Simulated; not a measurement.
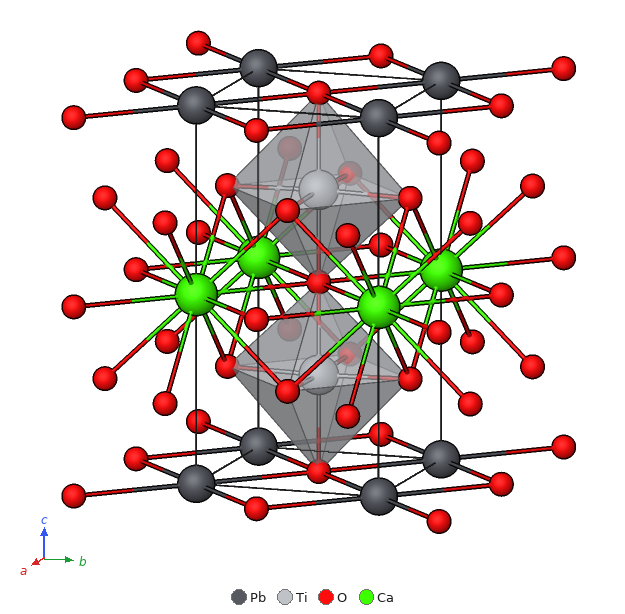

The crystal in a polyhedral representation, seen slightly off an axis. The edges of the conventional unit cell are marked. A few atoms beyond the faces are included.

CaTi₂PbO₆, space group P4/mmm (No. 123), a = 3.892 Å, b = 3.892 Å, c = 7.795 Å, α = 90.00°, β = 90.00°, γ = 90.00°. Provenance: a structure type filled with these elements by a generator (whether the compound takes this form wasn't checked). Earlier steps of the study may have refined or changed the cell and positions. An electronic-structure calculation with the program was run on it.

This one geometry was computed with an electronic-structure code (DFT, plane waves, PAW) at five levels of theory: r2SCAN, HSE06, PBE, PBE with spin-orbit coupling and PBE0. It was relaxed beforehand with r2SCAN.

Which level gives the highest pressure at this volume, and what does that say about its equilibrium volume?

Answer. Highest: PBE (4.3 GPa) and PBE with spin-orbit coupling (4.3 GPa), which points to the largest equilibrium volume. Lowest, with the smallest volume: HSE06 (-1.6 GPa) and PBE0 (-1.7 GPa). Levels within 0.5 GPa of each other can't be told apart.

How does the band gap change with the level of theory?

Answer. PBE with spin-orbit coupling: a gap of 1.95 eV, indirect; PBE: a gap of 1.96 eV, indirect; r2SCAN: a gap of 2.33 eV, indirect; HSE06: a gap of 3.29 eV, indirect; PBE0: a gap of 4.01 eV, indirect.

Collect the results in a table.

Answer.
| level | cutoff (eV) | k-mesh of the run's cell | gap (eV) | pressure (GPa) |
| --- | --- | --- | --- | --- |
| r2SCAN | 500 | 6×6×4 | 2.33 | 0.0 |
| HSE06 | 420 | 4×4×2 | 3.29 | -1.6 |
| PBE | 420 | 6×6×4 | 1.96 | 4.3 |
| PBE with spin-orbit coupling | 420 | 6×6×4 | 1.95 | 4.3 |
| PBE0 | 420 | 4×4×2 | 4.01 | -1.7 |

Gaps are taken on the k-mesh, the band path or extra points of each run.

Timing: 5 timed runs behind this (inputs of 10 atoms) took 8.2 to 78 s of wall time each (median 58 s), on 4 threads of Arm Neoverse V1. For example: PBE band structure, 8.2 s; r2SCAN single point, 10 s; PBE0 single point, 66 s; HSE06 single point, 78 s. Launch command: `dft run input.yaml --threads 4 --pin off --max-ram 6451MiB --backend cpu --events-out ev --progress --plain --runs-dir out`. The times give a sense of scale, and aren't a controlled comparison. The hosts were shared, and the program was a development build.
